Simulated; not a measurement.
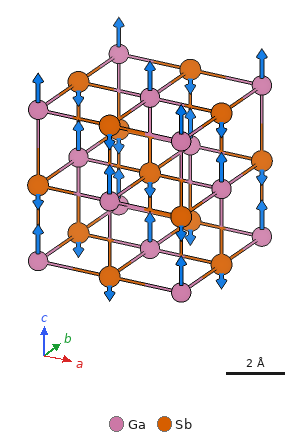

One vibrational mode of crystalline GaSb (a generated structure) at a fixed volume at the zone centre. The blue arrows are the displacements of the atoms (eigenvector over the root of the mass), of arbitrary overall length and sign. A ball-and-stick model of the conventional cell (4 times the calculation's cell), seen from a free direction. Lengths and directions refer to the drawn axes.

These are results of DFT LDA, scalar-relativistic, plane waves, PAW, not measurements.

Input file:
```yaml
crystal:
  lattice:
    - [0.0, 2.8699, 2.8699]
    - [2.8699, 0.0, 2.8699]
    - [2.8699, 2.8699, 0.0]
  atoms:
    - { symbol: Ga, position: [0.0, 0.0, 0.0] }
    - { symbol: Sb, position: [0.5, 0.5, 0.5] }
basis:
  ecutwfc: 420
kpoints:
  mp_grid: { grid: [12, 12, 12] }
hamiltonian:
  xc: lda
scf:
  occupations: { method: fermi_dirac, width: 0.15 }
output:
  eigenvalues: true
phonons:
  method: dfpt
  eigenvectors: true
```

Launched with:
```bash
dft run input.yaml --threads 1 --pin off --max-ram 1228MiB --backend cpu --events-out ev --progress --plain --runs-dir out
```

The frequencies depend somewhat on the k-mesh and the smearing.

### Give the symmetry, activity and frequency of this mode.

This is the T₁u mode (triply degenerate; one member of the set is drawn) at 13.1 meV, the only optical level, infrared-active by symmetry. The Ga sublattice moves against the Sb sublattice, along c; the kinetic energy is shared as Ga 64 %, Sb 36 %. In this calculation the crystal has no gap, so free carriers would screen its infrared response.

Cost: the LDA phonon run behind this needed 80 s on one thread of Arm Neoverse N1, with a peak memory of 0.69 GiB. The host was shared, so the time is rough. The program was a development build.
